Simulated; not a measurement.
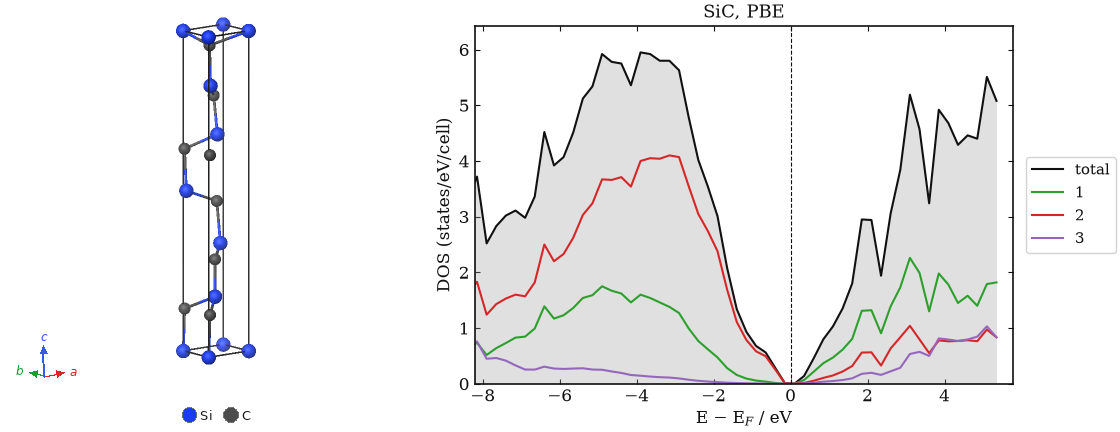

Density of states, beside the structure. Energies are counted from the Fermi level. The partial curves are projected on Löwdin-orthogonalised atomic shells.

Structure: SiC, space group P1, 12 atoms in the cell; a = 3.08 Å, b = 3.09 Å, c = 15.06 Å, α = 89.31°, β = 89.21°, γ = 60.06°.

Computed with an electronic-structure code: DFT with PBE, PAW plane waves, no spin polarisation, 7×7×2 k mesh, Fermi-Dirac smearing of 0.1 eV.

### Assign each number in the legend. The candidates: C 2p, Si 3p, Si 3s.

1 is Si 3p; 2 is C 2p; 3 is Si 3s.

### Metal or insulator, going by the density of states?

There is a gap; over the k points computed it is 0.48 eV.

The atoms aren't at rest in this cell (largest force 8.3 eV/Å), so the relaxed material can differ. The cell is at 12 GPa in this functional.

Timing: the run behind this (12 atoms in its input) needed 28 s (wall time) on 2 threads (processor not recorded). The program was a development build.
